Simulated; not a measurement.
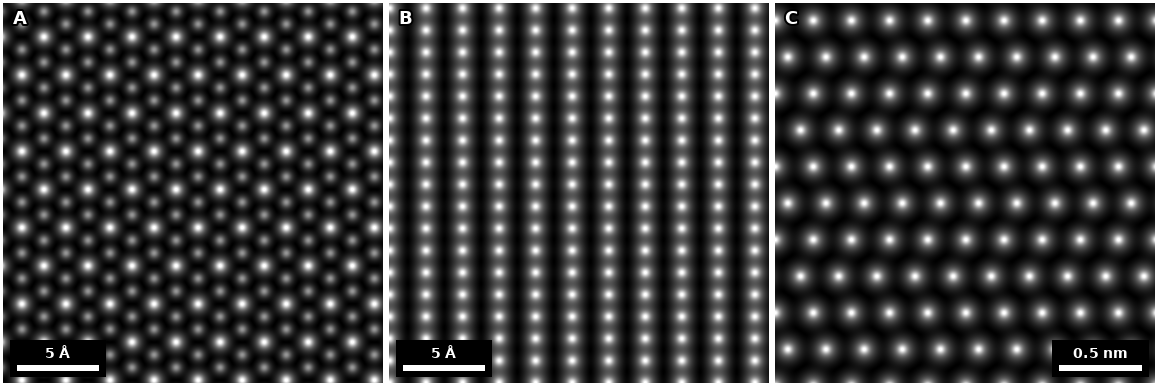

Three views of Si (P6_3/mmc, No. 194) along different zone axes. Computed as the sum of neutral-atom potentials (tabulated electron scattering factors, B = 0.5 Å²) projected along the beam and smoothed by 0.25 Å; brighter is more positive. The display is stretched by a gamma of 0.7; percentages refer to the linear signal. Model: the geometry relaxed with DFT, PBE, plane waves (420 eV) with PAW, scalar-relativistic; the starting structure was generated, so it need not be a known form of this composition.

```cif
data_structure
_symmetry_space_group_name_H-M 'P 1'
_symmetry_Int_Tables_number 1
_cell_length_a 2.7190
_cell_length_b 2.7190
_cell_length_c 9.0197
_cell_angle_alpha 90.000
_cell_angle_beta 90.000
_cell_angle_gamma 120.000
_cell_volume 57.75
loop_
_atom_site_label
_atom_site_type_symbol
_atom_site_fract_x
_atom_site_fract_y
_atom_site_fract_z
_atom_site_occupancy
Si1 Si 0.00000 0.00000 0.00000 1
Si2 Si 0.00000 0.00000 0.50000 1
Si3 Si 0.33333 0.66667 0.25000 1
Si4 Si 0.66667 0.33333 0.75000 1
```

### Match the panels to the zone axes [001], [100] and [210].

A is [001]: projected cell 2.72 × 2.72 Å, 120°, plane group p6mm. B is [210]: projected cell 1.36 × 2.25 Å, 90°, plane group p2mm. C is [100]: projected cell 2.35 × 9.02 Å, 90°, plane group p2mg.

The PBE relaxation behind this (4 atoms in its input) took 25 s of wall time on one thread (processor not recorded). The program was a development build.
